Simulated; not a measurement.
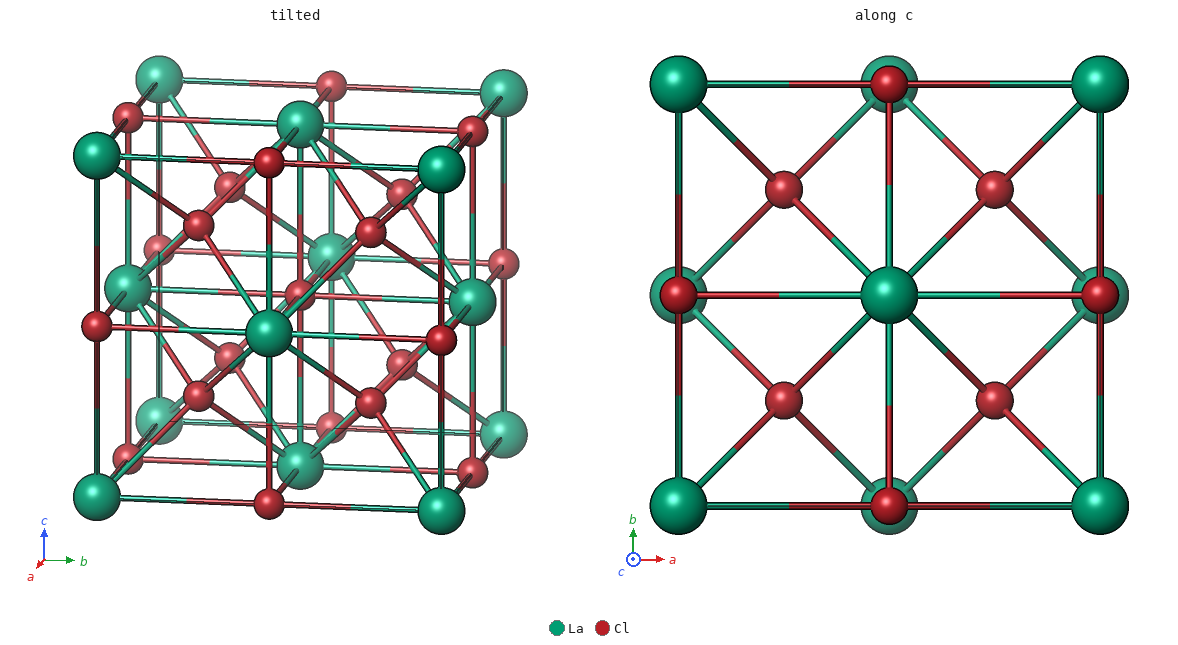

A ball-and-stick rendering, viewed slightly off an axis and along the c axis. The lines enclose the conventional unit cell; boundary atoms appear with their images.

LaCl3, D0₃ (BiF₃ or Fe₃Al type), space group Fm-3m (No. 225), a = 7.134 Å, b = 7.134 Å, c = 7.134 Å, α = 90.00°, β = 90.00°, γ = 90.00°. The model was built from a structure type filled with these elements by a generator (whether the compound takes this form wasn't checked). The cell was then set to another volume. The program was used for an electronic-structure calculation on it.

This one geometry was computed with an electronic-structure code (DFT, plane waves, PAW) at six levels of theory: PBE, r2SCAN, LDA, PBEsol, HSE06 and PBE with spin-orbit coupling.

Question: Which level gives the highest pressure at this volume, and what does that say about its equilibrium volume?

Answer: Highest: PBE (0.0 GPa) and PBE with spin-orbit coupling (0.0 GPa), which points to the largest equilibrium volume. Lowest, with the smallest volume: LDA (-5.7 GPa). Levels within 0.5 GPa of each other can't be told apart.

Question: How does the band gap change with the level of theory?

Answer: PBE with spin-orbit coupling: a gap of 2.30 eV on the k-mesh; LDA: a gap of 2.30 eV on the k-mesh; PBE: a gap of 2.35 eV on the k-mesh; PBEsol: a gap of 2.37 eV on the k-mesh; r2SCAN: a gap of 2.82 eV on the k-mesh; HSE06: a gap of 3.79 eV on the k-mesh.

Question: Collect the results in a table.

Answer:
| level | cutoff (eV) | k-mesh of the run's cell | gap (eV) | pressure (GPa) |
| --- | --- | --- | --- | --- |
| PBE | 420 | 10×10×10 | 2.35 | 0.0 |
| r2SCAN | 500 | 10×10×10 | 2.82 | -0.5 |
| LDA | 420 | 10×10×10 | 2.30 | -5.7 |
| PBEsol | 420 | 10×10×10 | 2.37 | -3.5 |
| HSE06 | 420 | 4×4×4 | 3.79 | -1.0 |
| PBE with spin-orbit coupling | 420 | 10×10×10 | 2.30 | 0.0 |

Gaps are taken on the k-mesh, the band path or extra points of each run.

Wall-clock times with 4 atoms in the input: PBE single point, 2.2 s; PBEsol single point, 2.9 s; LDA single point, 3 s; r2SCAN single point, 6.9 s; HSE06 single point, 18 s; PBE single point with spin-orbit coupling, 31 s. They ran on 2 threads of Arm Neoverse V2. Launch command: `dft run input.yaml --threads 2 --pin off --max-ram 2662MiB --backend cpu --events-out ev --progress --plain --runs-dir out`. The times give a sense of scale, and aren't a controlled comparison. The hosts were shared, and the program was a development build.
